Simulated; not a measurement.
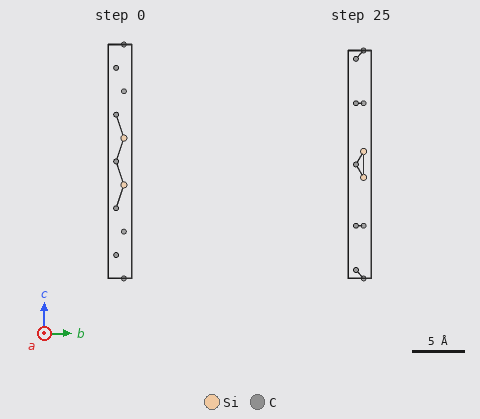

The structure of crystalline SiC$_{4}$ (a generated structure, set up in P-6m2) (coarse preliminary run) before (left) and after (right) a relaxation, at one scale.

The picture is a ball-and-stick view of the cell of the calculation, seen along the a axis.

The calculation used an electronic-structure code, DFT PBE, scalar-relativistic, plane waves, PAW.

The input:
```yaml
crystal:
  lattice:
    - [2.60520489, 0.0, 0.0]
    - [-1.30260245, 2.25617362, 0.0]
    - [0.0, 0.0, 22.61137764]
  atoms:
    - { symbol: Si, position: [0.33333333, 0.66666667, 0.4] }
    - { symbol: Si, position: [0.33333333, 0.66666667, 0.6] }
    - { symbol: C, position: [0.66666667, 0.33333333, 0.1] }
    - { symbol: C, position: [0.66666667, 0.33333333, 0.3] }
    - { symbol: C, position: [0.66666667, 0.33333333, 0.5] }
    - { symbol: C, position: [0.66666667, 0.33333333, 0.7] }
    - { symbol: C, position: [0.66666667, 0.33333333, 0.9] }
    - { symbol: C, position: [0.33333333, 0.66666667, 0.0] }
    - { symbol: C, position: [0.33333333, 0.66666667, 0.2] }
    - { symbol: C, position: [0.33333333, 0.66666667, 0.8] }
basis:
  ecutwfc: 420
kpoints:
  mp_grid: { grid: [6, 6, 1] }
hamiltonian:
  xc: pbe
scf:
  occupations: { method: gaussian, width: 0.1 }
  lower_state_search: "off"
output:
  forces: true
  stress: true
  eigenvalues: true
relax:
  adjacent_minimum: "off"
  f_tol: 0.04
  max_steps: 70
  cell: { stress_tol: 0.4 }
```

Run as
```bash
dft run input.yaml --threads 1 --pin off --max-ram 2560MiB --backend cpu --events-out ev --progress --plain --runs-dir out
```

Describe what moved and what it gained.

Answer. The largest moves relative to the cell, 1.51 Å, are those of C4 and C6. C6 goes along +c. By element the largest moves are C 1.51 Å, Si 0.95 Å. The drawn cell changes as follows: a = b 2.605 → 2.552 Å (−2.0 %), c 22.611 → 22.032 Å (−2.6 %); the volume changes by −6.5 %. Some distances before and after: C3–C7 4.522 → 1.623 Å, Si1–C4 2.716 → 4.892 Å, Si1–Si2 4.522 → 2.508 Å, C4–C9 2.716 → 1.473 Å. New near contacts form: C3–C7 (4.52 → 1.62 Å), C3–C8 (2.72 → 1.68 Å), C4–C9 (2.72 → 1.47 Å), C6–C10 (2.72 → 1.47 Å). The space group stays P-6m2 (No. 187). Over 24 accepted moves (25 points after the start) the energy falls by 3141 meV per atom. The largest force component goes from 0.14 to 0.039 eV/Å. The pressure goes from −24.08 to −0.08 GPa. At 1 point the geometry stayed and the basis and grid were re-selected for the new cell (energy shift of 1.5 meV per atom at most each time).

Limits of the set-up: the k-point mesh may be coarse for a cell with partly filled bands.

Cost: the PBE cell relaxation behind this (10 atoms in its input) needed 1.7 min of wall time on one thread of Intel Xeon at 2.7 GHz, with a peak memory of 0.38 GiB. The host was shared with other jobs. The program was a development build.
